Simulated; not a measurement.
# Geometry relaxation, with input and output: Ni (part 2 of 2)

Continued. System: Ni (P6₃/mmc, 2 atoms in the cell). Method: DFT, PBE, PAW with the program's default frozen-core files, scalar-relativistic, spin-polarised; cutoff 420 eV, 18×18×10 k-mesh, Fermi–Dirac smearing of 0.05 eV, collinear spins. The structure was built on a prototype by a generator; it need not be a known phase. It belongs to a series of runs on one base structure; here: hcp relaxed under pressure, PAW files.

Geometry of the input (Å; fractional positions):
```
2.4995  0.0000  0.0000
-1.2498  2.1646  0.0000
0.0000  0.0000  4.0492
Ni 0.3333  0.6667  0.2500
Ni 0.6667  0.3333  0.7500
```

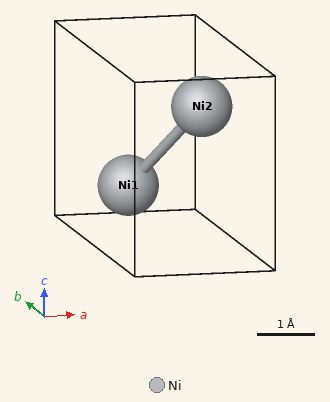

Figure 1. The geometry at step 2 of the log (ball-and-stick view of the cell of the calculation, seen at an oblique angle; atoms are numbered from 1 in the order of the input).

### Output, continued
```
SCF iter   1: F=—  HF=-11679.403888 eV  |F-HF|=—  |Δ(HF+E_count)|=         —  Δρ=3.48e-4 (↑3.45e-4 ↓3.48e-4)  dr2=6.08e-5  dr2_m=3.90e-7  M=1.251 μB ∫|m|=1.431 μB  β_m=0.65  ethr=2.08e-7  ⟨swp⟩=2.0  Hψ=48026  notcnv=0
preconditioner: auto → none  [metal: Δε(μ)=0.002 eV  Ē_g=10.013 eV  σ=0.050 eV  W_gap=0.01  n_scr=2 (ndim 8)  ℏωp=35.4 eV  f_vac=0.000  D(μ)=4.43/eV (n_scr^D=96)]
SCF iter   2: F=—  HF=-11679.403910 eV  |F-HF|=—  |Δ(HF+E_count)|=   2.23e-5  Δρ=5.92e-4 (↑4.79e-4 ↓5.92e-4)  dr2=1.30e-4  dr2_m=9.27e-7  M=1.252 μB ∫|m|=1.432 μB  β_m=0.27  ethr=1.69e-7  ⟨swp⟩=2.0  Hψ=18001  notcnv=0  recentre
SCF iter   3: F=—  HF=-11679.403867 eV  |F-HF|=—  |Δ(HF+E_count)|=   4.28e-5  Δρ=5.76e-5 (↑5.53e-5 ↓5.76e-5)  dr2=6.18e-7  dr2_m=2.91e-7  M=1.252 μB ∫|m|=1.431 μB  β_m=0.51  ethr=1.69e-7  ⟨swp⟩=2.5  Hψ=17793  notcnv=0
SCF iter   4: F=—  HF=-11679.403873 eV  |F-HF|=—  |Δ(HF+E_count)|=   5.88e-6  Δρ=8.54e-5 (↑1.98e-5 ↓8.54e-5)  dr2=1.30e-6  dr2_m=2.93e-7  M=1.252 μB ∫|m|=1.432 μB  β_m=0.51  ethr=1.72e-9  ⟨swp⟩=2.0  Hψ=17106  notcnv=0
SCF iter   5: F=—  HF=-11679.403875 eV  |F-HF|=—  |Δ(HF+E_count)|=   1.55e-6  Δρ=5.83e-5 (↑1.16e-5 ↓5.83e-5)  dr2=4.00e-7  dr2_m=2.05e-7  M=1.252 μB ∫|m|=1.432 μB  β_m=0.34  ethr=1.72e-9  ⟨swp⟩=2.0  Hψ=14184  notcnv=0
SCF iter   6: F=—  HF=-11679.403877 eV  |F-HF|=—  |Δ(HF+E_count)|=   2.35e-6  Δρ=2.24e-5 (↑6.42e-6 ↓2.24e-5)  dr2=4.18e-8  dr2_m=3.89e-8  M=1.253 μB ∫|m|=1.432 μB  β_m=0.71  ethr=1.11e-9  ⟨swp⟩=2.1  Hψ=16722  notcnv=0
SCF iter   7: F=-11679.403878 eV  HF=-11679.403878 eV  |F-HF|=5.22e-8  |Δ(HF+E_count)|=   4.04e-7  Δρ=1.60e-5 (↑6.67e-6 ↓1.60e-5)  dr2=6.64e-8  dr2_m=5.42e-9  M=1.253 μB ∫|m|=1.432 μB  ethr=1.16e-10  ⟨swp⟩=5.4  Hψ=63647  notcnv=0
SCF 4 converged in 7 iterations: F = -11679.403878 eV  dr2 = 6.64e-8
relax step   4: F+E_penalty+E_count = -11679.40387751 eV  Δ(F+E_penalty+E_count) = +2.547e-4 eV  max|allowed force component| = 2.544e-17 eV/Å  Δτ_max = 0.0000 Å  P = -1.043 GPa  Ω = 21.956 Å³  energy of the carried Pulay correction = -1.786e-5 eV  (7 SCF iters, dr2 threshold 2.00e-7 eV, accepted)
Crystal: 2 atoms, lattice volume = 21.944 Å³
iter 1 solved again at ethr=1.23e-8 eV; its pass at ethr=3.10e-3 eV (dr2=4.43e-6 eV) is discarded
SCF iter   1: F=—  HF=-11679.403955 eV  |F-HF|=—  |Δ(HF+E_count)|=         —  Δρ=8.40e-5 (↑8.40e-5 ↓8.30e-5)  dr2=3.60e-6  dr2_m=1.62e-8  M=1.253 μB ∫|m|=1.432 μB  β_m=0.65  ethr=1.23e-8  ⟨swp⟩=2.0  Hψ=48016  notcnv=0
preconditioner: auto → none  [metal: Δε(μ)=0.002 eV  Ē_g=10.014 eV  σ=0.050 eV  W_gap=0.01  n_scr=2 (ndim 8)  ℏωp=35.4 eV  f_vac=0.000  D(μ)=4.43/eV (n_scr^D=96)]
SCF iter   2: F=—  HF=-11679.403957 eV  |F-HF|=—  |Δ(HF+E_count)|=   1.47e-6  Δρ=1.48e-4 (↑1.18e-4 ↓1.48e-4)  dr2=8.00e-6  dr2_m=6.08e-8  M=1.253 μB ∫|m|=1.432 μB  β_m=0.28  ethr=9.99e-9  ⟨swp⟩=2.0  Hψ=18019  notcnv=0  recentre
SCF iter   3: F=—  HF=-11679.403954 eV  |F-HF|=—  |Δ(HF+E_count)|=   2.61e-6  Δρ=1.13e-5 (↑1.13e-5 ↓8.22e-6)  dr2=1.15e-8  dr2_m=1.46e-8  M=1.253 μB ∫|m|=1.432 μB  β_m=0.50  ethr=9.99e-9  ⟨swp⟩=2.4  Hψ=17259  notcnv=0
SCF iter   4: F=—  HF=-11679.403955 eV  |F-HF|=—  |Δ(HF+E_count)|=   4.92e-7  Δρ=2.28e-5 (↑4.60e-6 ↓2.28e-5)  dr2=7.99e-8  dr2_m=2.49e-8  M=1.253 μB ∫|m|=1.432 μB  β_m=0.50  ethr=3.20e-11  ⟨swp⟩=2.0  Hψ=18406  notcnv=0
SCF iter   5: F=—  HF=-11679.403955 eV  |F-HF|=—  |Δ(HF+E_count)|=   1.76e-7  Δρ=1.51e-5 (↑3.53e-6 ↓1.51e-5)  dr2=2.38e-8  dr2_m=1.54e-8  M=1.253 μB ∫|m|=1.432 μB  β_m=0.75  ethr=3.20e-11  ⟨swp⟩=2.1  Hψ=17133  notcnv=0
SCF iter   6: F=—  HF=-11679.403955 eV  |F-HF|=—  |Δ(HF+E_count)|=   1.41e-7  Δρ=1.06e-5 (↑5.40e-6 ↓1.06e-5)  dr2=3.12e-8  dr2_m=2.19e-9  M=1.253 μB ∫|m|=1.432 μB  β_m=0.87  ethr=3.20e-11  ⟨swp⟩=3.2  Hψ=21175  notcnv=0
SCF iter   7: F=—  HF=-11679.403955 eV  |F-HF|=—  |Δ(HF+E_count)|=   5.92e-8  Δρ=7.22e-6 (↑3.42e-6 ↓7.22e-6)  dr2=1.42e-8  dr2_m=9.44e-10  M=1.253 μB ∫|m|=1.432 μB  β_m=0.94  ethr=3.20e-11  ⟨swp⟩=2.2  Hψ=15721  notcnv=0
SCF iter   8: F=-11679.403955 eV  HF=-11679.403955 eV  |F-HF|=3.67e-9  |Δ(HF+E_count)|=   1.71e-8  Δρ=4.17e-6 (↑1.87e-6 ↓4.17e-6)  dr2=4.70e-9  dr2_m=3.18e-10  M=1.253 μB ∫|m|=1.432 μB  ethr=3.20e-11  ⟨swp⟩=5.4  Hψ=56345  notcnv=0
SCF 5 converged in 8 iterations: F = -11679.403955 eV  dr2 = 4.70e-9
relax step   5: F+E_penalty+E_count = -11679.40395514 eV  Δ(F+E_penalty+E_count) = -7.762e-5 eV  max|allowed force component| = 2.544e-17 eV/Å  Δτ_max = 0.0000 Å  P = -0.942 GPa  Ω = 21.944 Å³  energy of the carried Pulay correction = -1.365e-5 eV  (8 SCF iters, dr2 threshold 2.84e-8 eV, accepted)
Initial wavefunctions: pseudopotential atomic-orbital guess (no wavefunctions were taken with the density)
iter 1 solved again at ethr=6.86e-10 eV; its pass at ethr=3.10e-3 eV (dr2=2.47e-7 eV) is discarded
SCF iter   1: F=—  HF=-11679.403963 eV  |F-HF|=—  |Δ(HF+E_count)|=         —  Δρ=1.24e-5 (↑5.30e-6 ↓1.24e-5)  dr2=1.38e-8  dr2_m=3.63e-9  M=1.253 μB ∫|m|=1.432 μB  β_m=0.65  ethr=6.86e-10  ⟨swp⟩=4.6  Hψ=78827  notcnv=0
preconditioner: auto → none  [metal: Δε(μ)=0.002 eV  Ē_g=10.015 eV  σ=0.050 eV  W_gap=0.01  n_scr=2 (ndim 8)  ℏωp=35.4 eV  f_vac=0.000  D(μ)=4.43/eV (n_scr^D=96)]
SCF iter   2: F=—  HF=-11679.403963 eV  |F-HF|=—  |Δ(HF+E_count)|=   1.23e-8  Δρ=4.53e-6 (↑4.42e-6 ↓4.53e-6)  dr2=7.43e-9  dr2_m=1.36e-10  M=1.253 μB ∫|m|=1.432 μB  β_m=0.41  ethr=3.83e-11  ⟨swp⟩=2.2  Hψ=16822  notcnv=0
SCF iter   3: F=—  HF=-11679.403963 eV  |F-HF|=—  |Δ(HF+E_count)|=  9.39e-10  Δρ=3.52e-6 (↑1.91e-6 ↓3.52e-6)  dr2=1.79e-9  dr2_m=1.60e-10  M=1.253 μB ∫|m|=1.432 μB  β_m=0.41  ethr=2.06e-11  ⟨swp⟩=2.5  Hψ=17448  notcnv=0
SCF iter   4: F=—  HF=-11679.403963 eV  |F-HF|=—  |Δ(HF+E_count)|=   2.23e-9  Δρ=1.99e-6 (↑7.01e-7 ↓1.99e-6)  dr2=1.82e-10  dr2_m=1.33e-10  M=1.253 μB ∫|m|=1.432 μB  β_m=0.71  ethr=4.98e-12  ⟨swp⟩=2.1  Hψ=13974  notcnv=0
SCF iter   5: F=—  HF=-11679.403963 eV  |F-HF|=—  |Δ(HF+E_count)|=   1.30e-9  Δρ=7.19e-7 (↑2.40e-7 ↓7.19e-7)  dr2=2.90e-11  dr2_m=1.62e-11  M=1.253 μB ∫|m|=1.432 μB  β_m=0.74  ethr=1.00e-12  ⟨swp⟩=2.3  Hψ=16373  notcnv=0
SCF iter   6: F=—  HF=-11679.403963 eV  |F-HF|=—  |Δ(HF+E_count)|=  1.58e-10  Δρ=9.70e-8 (↑4.43e-8 ↓9.70e-8)  dr2=7.82e-13  dr2_m=2.27e-13  M=1.253 μB ∫|m|=1.432 μB  β_m=0.87  ethr=1.00e-12  ⟨swp⟩=1.0  Hψ=10212  notcnv=0
SCF iter   7: F=-11679.403963 eV  HF=-11679.403963 eV  |F-HF|=3.64e-12  |Δ(HF+E_count)|=  1.09e-11  Δρ=3.44e-8 (↑1.22e-8 ↓3.44e-8)  dr2=1.91e-13  dr2_m=3.01e-14  M=1.253 μB ∫|m|=1.432 μB  ethr=1.00e-12  ⟨swp⟩=3.5  Hψ=39179  notcnv=0
SCF 6 converged in 7 iterations: F = -11679.403963 eV  dr2 = 1.91e-13
relax step   6: F+E_penalty+E_count = -11679.40396315 eV  Δ(F+E_penalty+E_count) = -8.011e-6 eV  max|allowed force component| = 1.850e-17 eV/Å  Δτ_max = 0.0000 Å  P = -0.942 GPa  Ω = 21.944 Å³  stress off target by 8.97e-3 GPa  SCF on the basis re-selected at this cell (its energy is not comparable with the rows above)  (7 SCF iters)
basis re-selected at this cell: Δ(F+E_penalty+E_count) = -8.011e-6 eV, ΔP = +0.000 GPa vs the last step (what re-selecting the basis moved, of the pressure what is left beyond the Pulay correction that the steps carried, after the strain that the cell walked since its last selection, with what the two solves' SCF thresholds leave and, on support functions, any second-order correction that the steps lacked; it is no measure of the basis error at this ecutwfc). This SCF's stress stands 8.97e-3 GPa from its target on what of the cell is left free (relax.cell.stress_tol is 3.00e-2 GPa) and its largest allowed force component is 1.85e-17 eV/Å (relax.f_tol is 5.00e-3 eV/Å): within both
SCF converged after 7 iterations
Magnetization: 1.2527 μB (18.6263 up, 17.3737 down)
Absolute magnetization: 1.4334 μB (∫|ρ↑−ρ↓|, with the PAW one-centre terms)
Spin contamination: 0.0137 ħ² per cell (⟨S²⟩ above its minimum at these occupations)
Per-site moments (μB) at R_I (Å): [(0.664900854086478, 1.0263119278276898), (0.6649008540864779, 1.0263119278276898)]
Free energy (F): -11679.403963 eV
Harris-Foulkes:  -11679.403963 eV  (|F-HF|=3.64e-12)
Internal energy: -11679.368144 eV  (E = F + TS)
E sigma→0 (E₀):  -11679.386053 eV
Entropy (-TS):   -0.035819 eV (-17.910 meV/atom)
Fermi energy:    18.017441 eV
--- Per-component energies (eV) ---
  E_band       = -574.164963
  E_kinetic    = 564.001523
  E_local      = -6903.513255  (includes V_loc(G=0)·N_el)
  E_nonlocal   = 1271.643655
  E_hartree    = 2881.499316
  E_xc         = -169.405289
  E_vxc        = -218.435589  (∫ρ·V_xc dr)
  E_paw        = -3259.689884  (= ΣΔE_a)
  E_vpaw       = -1050.860963  (= ΣTr[D̂ρ^β])
  E_aug_tail   = 0.001079  (compensation charges beyond the density's cutoff)
  E_ewald      = -6063.905289
  E_smearing   = -0.035819  (= −TS)
  E_closure    = -0.000000  (closes the sum)
  Σ components = -11679.403963   (vs F -11679.403963, Δ=0.00e0)
--- Forces (eV/Å), atoms counted from 1 ---
  atom   1  Ni    -0.00000000     0.00000000     0.00000000
  atom   2  Ni     0.00000000    -0.00000000     0.00000000
  max |Σ_I F_I| component: 0.00e0 eV/Å
--- Stress (GPa, compression-positive) ---
       -0.938733       0.000000       0.000000
       -0.000000      -0.938733       0.000000
        0.000000       0.000000      -0.948970
  P = ⅓ Tr σ = -0.9421 GPa (-9.421 kbar)
--- Band table (eV; the first three rows and the last of 444) ---
  k-point 0 ↑: bands = ["-85.6416", "-85.6104", "-46.0967", "-45.9398", "-45.9398", "-45.9105", "-45.9105", "-45.8895", "8.9242", "13.1476", "15.5616", "15.6707", "15.6707", "15.9329", "15.9329", "16.3566", "16.3566", "17.2832", "17.2832", "17.5378", "23.4420", "40.3919", "42.2749"]
  k-point 1 ↑: bands = ["-85.6409", "-85.6112", "-46.0917", "-45.9391", "-45.9391", "-45.9112", "-45.9112", "-45.8946", "9.0207", "13.1020", "15.5393", "15.6520", "15.6520", "15.9114", "15.9114", "16.4053", "16.4053", "17.1515", "17.2767", "17.2767", "24.0531", "40.3700", "41.9367"]
  k-point 2 ↑: bands = ["-85.6386", "-85.6134", "-46.0771", "-45.9370", "-45.9370", "-45.9133", "-45.9133", "-45.9095", "9.3067", "12.9273", "15.4769", "15.6154", "15.6154", "15.8536", "15.8536", "16.3711", "16.5285", "16.5285", "17.2530", "17.2530", "25.5420", "39.4845", "40.5832"]
  k-point 221 ↓: bands = ["-84.7677", "-84.7677", "-45.2653", "-45.2653", "-45.2305", "-45.2305", "-45.1254", "-45.1254", "15.0598", "15.0598", "15.0680", "15.0680", "15.7656", "15.7656", "16.9770", "16.9770", "18.0748", "18.0748", "23.6011", "23.6011", "25.1891", "25.1891", "27.0959"]
--- Relaxed structure (5 steps of the walk, 5 accepted, 1 SCFs on fresh bases) ---
  F+E_penalty+E_count = -11679.40396315 eV   max|allowed force component| = 1.850e-17 eV/Å   (the final SCF, on the basis selected at the relaxed cell)
  cell:  # Å, volume = 21.9444 Å³
    - [2.4880289159459146, 2.8734922913009492e-11, 0.0]
    - [-1.2440144579978425, 2.1546962465450523, 0.0]
    - [0.0, 0.0, 4.093389589861028]
  atoms:
    - { symbol: Ni, position: [0.33333333333333326, 0.6666666666666665, 0.25] }
    - { symbol: Ni, position: [0.6666666666666666, 0.3333333333333332, 0.7500000000000001] }
```

### File rho_z.tsv
```
# z_ang	rho[e/angstrom^3]	rho_spin[e/angstrom^3]
# format = dft-planar-average/11
# lattice	2.488028916	0.000000000	0.000000000
# lattice	-1.244014458	2.154696247	0.000000000
# lattice	0.000000000	0.000000000	4.093389590
# sites	2
# site	28	-0.000000000	1.436464164	1.023347397
# site	28	1.244014458	0.718232082	3.070042192
0.000000	2.839184e-1	-5.913698e-3
0.136446	3.036193e-1	-4.515224e-3
0.272893	3.873033e-1	6.575726e-4
0.409339	6.070174e-1	1.158459e-2
0.545785	1.098321e0	3.282590e-2
0.682232	2.028858e0	7.250219e-2
0.818678	3.338229e0	1.326115e-1
0.955124	4.398491e0	1.854159e-1
1.091571	4.398491e0	1.854159e-1
1.228017	3.338229e0	1.326115e-1
1.364463	2.028858e0	7.250219e-2
1.500910	1.098321e0	3.282590e-2
1.637356	6.070174e-1	1.158459e-2
1.773802	3.873033e-1	6.575726e-4
1.910248	3.036193e-1	-4.515224e-3
2.046695	2.839184e-1	-5.913698e-3
2.183141	3.036193e-1	-4.515224e-3
2.319587	3.873033e-1	6.575726e-4
2.456034	6.070174e-1	1.158459e-2
2.592480	1.098321e0	3.282590e-2
2.728926	2.028858e0	7.250219e-2
2.865373	3.338229e0	1.326115e-1
3.001819	4.398491e0	1.854159e-1
3.138265	4.398491e0	1.854159e-1
3.274712	3.338229e0	1.326115e-1
3.411158	2.028858e0	7.250219e-2
3.547604	1.098321e0	3.282590e-2
3.684051	6.070174e-1	1.158459e-2
3.820497	3.873033e-1	6.575726e-4
3.956943	3.036193e-1	-4.515224e-3
```

### File v_z.tsv
```
# z_ang	v_es[eV]	v_tot_up[eV]	v_tot_dn[eV]
# format = dft-planar-average/11
# xc	pbe
# density_cutoff_ev	1680
# datasets	Ni=:simpson_from_first_knot:soft
# lattice	2.488028916	0.000000000	0.000000000
# lattice	-1.244014458	2.154696247	0.000000000
# lattice	0.000000000	0.000000000	4.093389590
# sites	2
# site	28	-0.000000000	1.436464164	1.023347397
# site	28	1.244014458	0.718232082	3.070042192
0.000000	1.779477e1	7.438928e0	7.226848e0
0.136446	1.714599e1	6.594429e0	6.416827e0
0.272893	1.488778e1	3.777055e0	3.681455e0
0.409339	1.113943e1	-7.965793e-1	-8.167139e-1
0.545785	6.683759e0	-6.164937e0	-6.148764e0
0.682232	2.440715e0	-1.124118e1	-1.121568e1
0.818678	-8.134377e-1	-1.514340e1	-1.511586e1
0.955124	-2.571497e0	-1.725995e1	-1.722922e1
1.091571	-2.571497e0	-1.725995e1	-1.722922e1
1.228017	-8.134377e-1	-1.514340e1	-1.511586e1
1.364463	2.440715e0	-1.124118e1	-1.121568e1
1.500910	6.683759e0	-6.164937e0	-6.148764e0
1.637356	1.113943e1	-7.965793e-1	-8.167139e-1
1.773802	1.488778e1	3.777055e0	3.681455e0
1.910248	1.714599e1	6.594429e0	6.416827e0
2.046695	1.779477e1	7.438928e0	7.226848e0
2.183141	1.714599e1	6.594429e0	6.416827e0
2.319587	1.488778e1	3.777055e0	3.681455e0
2.456034	1.113943e1	-7.965793e-1	-8.167139e-1
2.592480	6.683759e0	-6.164937e0	-6.148764e0
2.728926	2.440715e0	-1.124118e1	-1.121568e1
2.865373	-8.134377e-1	-1.514340e1	-1.511586e1
3.001819	-2.571497e0	-1.725995e1	-1.722922e1
3.138265	-2.571497e0	-1.725995e1	-1.722922e1
3.274712	-8.134377e-1	-1.514340e1	-1.511586e1
3.411158	2.440715e0	-1.124118e1	-1.121568e1
3.547604	6.683759e0	-6.164937e0	-6.148764e0
3.684051	1.113943e1	-7.965793e-1	-8.167139e-1
3.820497	1.488778e1	3.777055e0	3.681455e0
3.956943	1.714599e1	6.594429e0	6.416827e0
```

### Trajectory as extended XYZ (Å, eV, eV/Å), 6 frames, from step=1 to step=6
```
2
Lattice="2.4995 0.0000 0.0000 -1.2498 2.1646 0.0000 0.0000 0.0000 4.0492" Properties=species:S:1:pos:R:3:forces:R:3 step=1 energy=-11679.40189 pressure_GPa=-0.57
Ni    0.0000    1.4431    1.0123    0.0000   0.0000   0.0000
Ni    1.2498    0.7215    3.0369    0.0000   0.0000   0.0000
2
Lattice="2.4963 0.0000 0.0000 -1.2481 2.1618 0.0000 0.0000 0.0000 4.0632" Properties=species:S:1:pos:R:3:forces:R:3 step=2 energy=-11679.40297 pressure_GPa=-0.77
Ni    0.0000    1.4412    1.0158    0.0000   0.0000   0.0000
Ni    1.2481    0.7206    3.0474    0.0000   0.0000   0.0000
2
Lattice="2.4862 0.0000 0.0000 -1.2431 2.1531 0.0000 0.0000 0.0000 4.0931" Properties=species:S:1:pos:R:3:forces:R:3 step=3 energy=-11679.40413 pressure_GPa=-0.64
Ni    0.0000    1.4354    1.0233    0.0000   0.0000   0.0000
Ni    1.2431    0.7177    3.0698    0.0000   0.0000   0.0000
2
Lattice="2.4885 0.0000 0.0000 -1.2443 2.1551 0.0000 0.0000 0.0000 4.0940" Properties=species:S:1:pos:R:3:forces:R:3 step=4 energy=-11679.40388 pressure_GPa=-1.04
Ni    0.0000    1.4367    1.0235    0.0000   0.0000   0.0000
Ni    1.2443    0.7184    3.0705    0.0000   0.0000   0.0000
2
Lattice="2.4880 0.0000 0.0000 -1.2440 2.1547 0.0000 0.0000 0.0000 4.0934" Properties=species:S:1:pos:R:3:forces:R:3 step=5 energy=-11679.40395 pressure_GPa=-0.94
Ni    0.0000    1.4365    1.0233    0.0000   0.0000   0.0000
Ni    1.2440    0.7182    3.0700    0.0000   0.0000   0.0000
2
Lattice="2.4880 0.0000 0.0000 -1.2440 2.1547 0.0000 0.0000 0.0000 4.0934" Properties=species:S:1:pos:R:3:forces:R:3 step=6 energy=-11679.40396 pressure_GPa=-0.94
Ni    0.0000    1.4365    1.0233    0.0000   0.0000   0.0000
Ni    1.2440    0.7182    3.0700    0.0000   0.0000   0.0000
```

### Summary

```tsv
quantity	value
outcome	converged
space group (tolerance 0.01 Å)	P6₃/mmc (194)
electrons treated	36
free energy	−11679.4040 eV
Fermi energy	18.017 eV
net moment of the cell	1.25 μB
integrated absolute moment	1.43 μB
pressure	−0.94 GPa
final volume	21.94 Å³
largest force (length of the vector) at the end	under 0.001 eV/Å
final cell	a = 2.488 Å, b = 2.488 Å, c = 4.093 Å, α = 90.00°, β = 90.00°, γ = 120.00°
hardware	2 threads of Arm Neoverse V2, 24 GiB of memory available, shared host
wall time	40 s (CPU time 78 s)
peak memory	0.46 GiB
```
